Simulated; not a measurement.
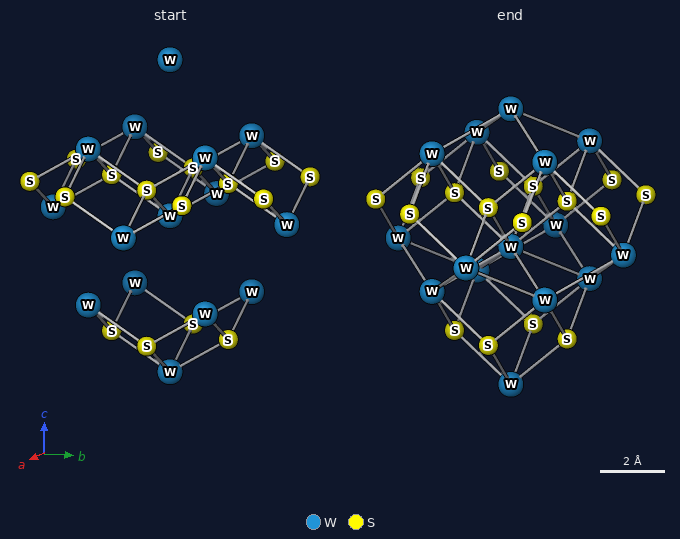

The structure of solid WS (built on the litharge_129 type) (coarse preliminary run) before (left) and after (right) a relaxation, at one scale.

The picture is a ball-and-stick view of the atoms within 5.0 Å of the atom that moves most (axes of the cell of the calculation), seen slightly off an axis.

Case: litharge type (P4/nmm, No. 129).

These are results of DFT PBE, scalar-relativistic, plane waves, PAW, not measurements. (plane-wave cutoff 420 eV; k-point mesh 4 × 4 × 4; occupations gaussian; smearing width 0.1 eV; no spin polarisation; cell and atoms relaxed; force threshold 0.04 eV/Å; at most 70 steps)

**What changed between the two?**

The largest moves relative to the cell, 0.55 Å, are those of W atoms. S stays in place. Cell: a = b 3.939 → 3.797 Å (−3.6 %), c 4.977 → 4.394 Å (−11.7 %). Volume −18.0 %. Among the contacts that change: W–W 3.835 → 2.952 Å, S–W 2.291 → 2.472 Å. New near contacts form: W–W (3.84 → 2.95 Å). Bond angles that change, for instance: S–W–S 118.6° → 100.3°, W–S–W 118.6° → 100.3°, W–S–W 105.1° → 114.2°. The space group stays P4/nmm (No. 129). Over 4 accepted moves (5 points after the start) the energy falls by 585 meV per atom. Largest force component: 4 eV/Å at the start, 0.018 eV/Å at the end. Pressure: 10.19 GPa at the start and −0.15 GPa at the end. At 1 point the geometry stayed and the basis and grid were re-selected for the new cell (energy shift of 0.5 meV per atom at most each time). Cost: 7.3 s on 1 thread of Intel(R) Xeon(R) Platinum 8488C (Sapphire Rapids), with other jobs on the host, peak memory 0.41 GiB.

Limits of the set-up: the k-point mesh may be coarse for a cell with partly filled bands.
